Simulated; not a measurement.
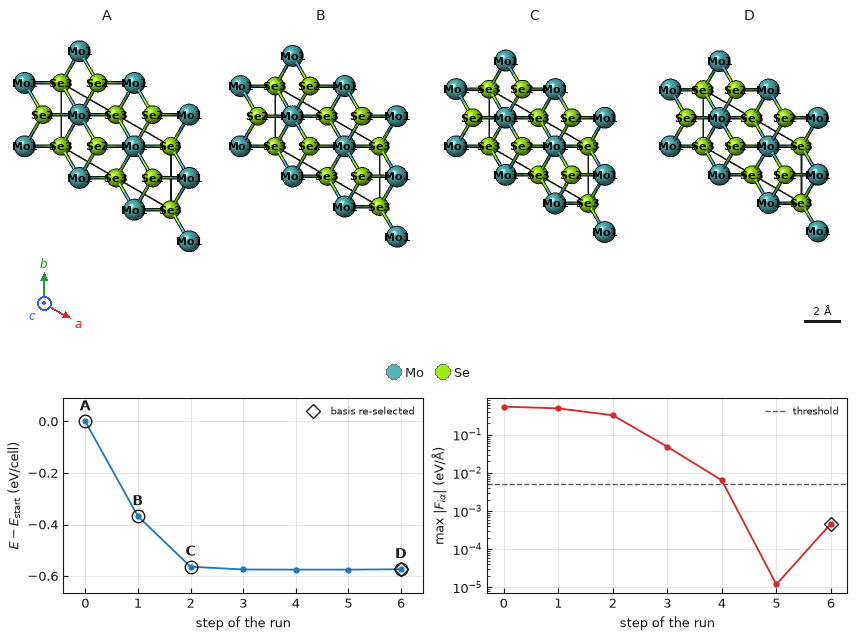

Frames of a relaxation of a slab of composition MoSe2, marked on the history of the run. A ball-and-stick model of the 2 × 1 repeat of the cell, outlined in the plane, without the vacuum, seen along the c axis.

These are results of an electronic-structure code, DFT PBEsol, scalar-relativistic, plane waves, PAW, not measurements. (plane-wave cutoff 420 eV; k-point mesh 12 × 12 × 1; occupations gaussian; smearing width 0.1 eV; no spin polarisation; cell and atoms relaxed; force threshold 0.005 eV/Å; at most 80 steps)

What happens along the run?

The largest moves, 0.24 Å, are those of Se2 and Se3. Se2 goes along the normal (+c). Mo stays in place. In the plane the drawn cell goes a 7.186 → 6.436 Å (−10.4 %), b 3.593 → 3.218 Å (−10.4 %). Among the contacts that change: Se2–Se2 3.593 → 3.218 Å, Mo1–Se2 2.548 → 2.535 Å. Among the angles between lasting bonds that change: Mo1–Se2–Mo1 89.7° → 78.8°, Se2–Mo1–Se2 89.7° → 78.8°, Se2–Mo1–Se3 90.3° → 101.2°. The energy falls by 0.574 eV per cell of the calculation in 5 accepted moves (6 points after the start). The largest force component goes from 0.55 to 0.00047 eV/Å. The SCF was repeated once at an unchanged geometry on a basis and grid sized afresh for the cell, which shifted the energy by 1.4 meV per cell of the calculation at most. The program noted that it reset the height of the cell. Cost: 32 s on 4 threads of Intel(R) Xeon(R) Platinum 8375C CPU @ 2.90GHz (Ice Lake) (shared host), peak memory 0.78 GiB. From step 0 to 1: Se atoms move most (0.18 Å), energy −0.368 eV per cell of the calculation. From step 1 to 2: Se atoms move most (0.07 Å), energy −0.196 eV per cell of the calculation. From step 2 to 6: energy −9.9 meV per cell of the calculation.

| step | E − E(0), meV/atom | largest force component, eV/Å | note |
| --- | --- | --- | --- |
| 0 | 0.00 | 0.5477 |  |
| 1 | -122.68 | 0.4933 |  |
| 2 | -187.94 | 0.3257 |  |
| 3 | -191.54 | 0.0487 |  |
| 4 | -191.71 | 0.0064 |  |
| 5 | -191.72 | 0.0000 |  |
| 6 | -191.25 | 0.0005 | same geometry, new basis |
